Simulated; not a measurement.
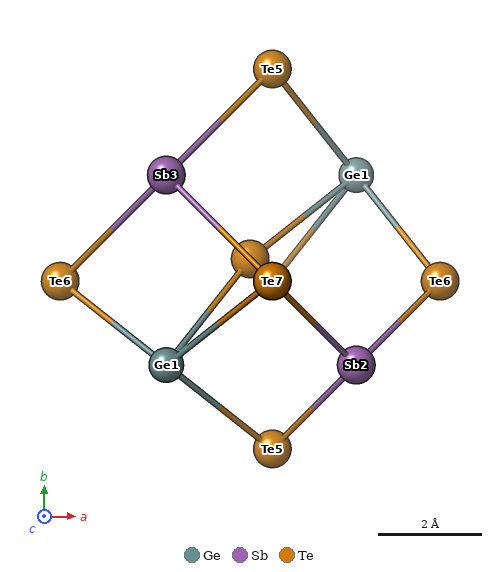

This is the input geometry for a relaxation of solid GeSb$_{2}$Te$_{4}$ (built on the SrAl2Te4-97 type type). The picture is a ball-and-stick view of the atoms within 4.2 Å of the atom that moves most (axes of the conventional cell (2 times the calculation's cell)), seen along the c axis. Lengths and directions refer to the drawn axes.

Theory: DFT, r2SCAN+rVV10, plane waves, PAW.

The input:
```yaml
crystal:
  lattice:
    - [-3.7147884142, 3.7147884142, 3.7670621537]
    - [3.7147884142, -3.7147884142, 3.7670621537]
    - [3.7147884142, 3.7147884142, -3.7670621537]
  atoms:
    - { symbol: Ge, position: [0.0, 0.0, 0.0] }
    - { symbol: Sb, position: [0.0, 0.5, 0.5] }
    - { symbol: Sb, position: [0.5, 0.0, 0.5] }
    - { symbol: Te, position: [0.0292583118, 0.9707416882, 0.5] }
    - { symbol: Te, position: [0.5292583118, 0.0292583118, 0.0585166237] }
    - { symbol: Te, position: [0.9707416882, 0.4707416882, 0.9414833763] }
    - { symbol: Te, position: [0.4707416882, 0.5292583118, 0.5] }
kpoints:
  mp_grid: { grid: [4, 4, 4] }
hamiltonian:
  xc: r2scan
  dispersion: rvv10
scf:
  occupations: { method: fermi_dirac, width: 0.03 }
relax:
  f_tol: 0.01
  cell: {}
  max_steps: 120
output:
  write_density: true
  write_potential: true
  elf: true
  volumetric_format: npy
```

Command:
```bash
dft run input.yaml --threads 4 --pin off --max-ram 4608MiB --backend cpu --events-out ev --progress --plain --runs-dir out
```

Q: Predict the outcome.

A: The largest moves relative to the cell, 0.16 Å, are those of Te4, Te5, Te6 and Te7. Te4 goes along [−1 1 0]. Sb and Ge stay in place. Cell: a = b 7.430 → 7.792 Å (+4.9 %), c 7.534 → 7.468 Å (−0.9 %). Volume +9.0 %. Near-neighbour distances that change, for instance: Sb2–Te4 3.487 → 3.736 Å, Ge1–Te4 3.247 → 3.362 Å, Sb2–Te4 (another image) 2.988 → 2.942 Å. The space group stays I422 (No. 97). The energy falls by 0.162 eV per cell of the calculation in 5 accepted moves (6 points after the start). Largest force component: 0.1 eV/Å at the start, 0.00044 eV/Å at the end. The pressure goes from 1.66 to 0.01 GPa. The SCF was repeated once at an unchanged geometry on a basis and grid sized afresh for the cell, which shifted the energy by 2.9 meV per cell of the calculation at most. Cost: 96 s on 4 threads of Arm Neoverse V2, on a shared host, peak memory 1.5 GiB.

Final geometry:

```xyz
7
Lattice="-3.8958 3.8958 3.7341 3.8958 -3.8958 3.7341 3.8958 3.8958 -3.7341" Properties=species:S:1:pos:R:3 pbc="T T T"
Ge    0.0000    0.0000    0.0000
Sb    3.8958    0.0000    0.0000
Sb    0.0000    3.8958    0.0000
Te    5.5034   -1.6076    1.8670
Te   -1.6076    2.2882    1.8670
Te    1.6076    5.5034    1.8670
Te    2.2882    1.6076    1.8670
```

After the run, drawn alike:

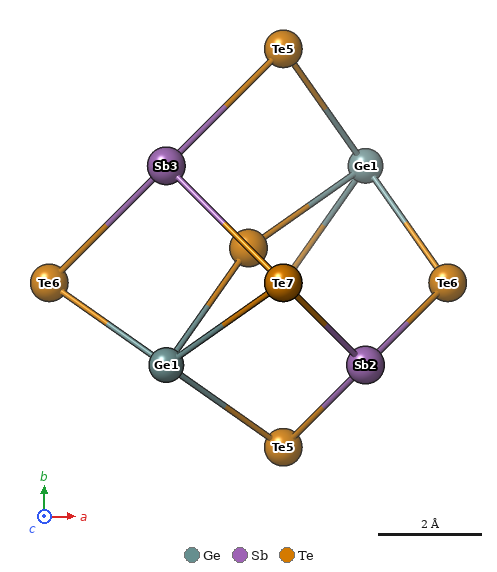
